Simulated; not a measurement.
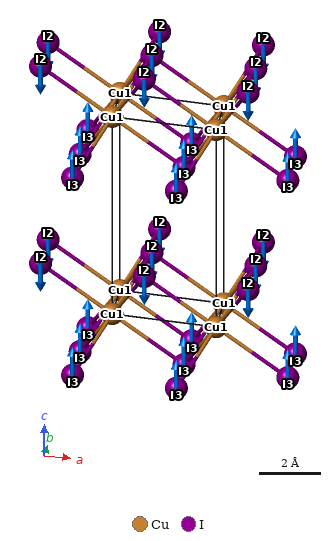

A relaxation of solid CuI$_{2}$ (built on the CdI2 type). The starting structure is drawn; blue arrows show the displacements (the part carried along by the change of the cell is left out), magnified 3 times.

A ball-and-stick model of the cell of the calculation, seen from a free direction.

The calculation used an electronic-structure code, DFT PBE, scalar-relativistic, plane waves, PAW.

Input file:
```yaml
crystal:
  lattice:
    - [4.1494649049, 0.0, 0.0]
    - [-2.0747324525, 3.5935420198, 0.0]
    - [0.0, 0.0, 6.6939481013]
  atoms:
    - { symbol: Cu, position: [0.0, 0.0, 0.0], spin: 1.0 }
    - { symbol: I, position: [0.3333333333, 0.6666666667, 0.252] }
    - { symbol: I, position: [0.6666666667, 0.3333333333, 0.748] }
basis:
  ecutwfc: 420
  ecutrho_ratio: 4
kpoints:
  mp_grid: { grid: [10, 10, 6] }
hamiltonian:
  xc: pbe
scf:
  occupations: { method: gaussian, width: 0.05 }
output:
  forces: true
  stress: true
  eigenvalues: true
  populations: true
magnetization:
  spin_polarized: true
relax:
  f_tol: 0.01
  max_steps: 60
  cell: { stress_tol: 0.04 }
```

Run as
```bash
dft run input.yaml --threads 2 --pin off --max-ram 2662MiB --backend cpu --events-out ev --progress --plain --runs-dir out
```

**Atoms of which element are displaced furthest, and by how much?**

Iodine: up to 0.32 Å, against 0.00 Å for copper.

**Describe the change and its energy.**

Over 11 accepted moves (13 points after the start) the energy falls by 64.1 meV per atom. The largest force component goes from 0.72 to 0.00039 eV/Å. The pressure goes from −3.29 to 0.00 GPa. At 2 points the geometry stayed and the basis and grid were re-selected for the new cell (energy shift of 0.2 meV per atom at most each time). The largest moves relative to the cell, 0.32 Å, are those of I2 and I3. I3 goes along +c. Cu stays in place. The drawn cell changes as follows: a = b 4.149 → 3.938 Å (−5.1 %), c 6.694 → 7.639 Å (+14.1 %); the volume changes by +2.8 %. Among the contacts that change: Cu1–I2 2.930 → 2.781 Å. The space group stays P-3m1 (No. 164). Cost: 4.6 min on 2 threads of Arm Neoverse V2 (shared host), peak memory 0.62 GiB.

Limits of the set-up: without a dispersion correction the spacing of layers or molecules that only dispersion holds together is unreliable.
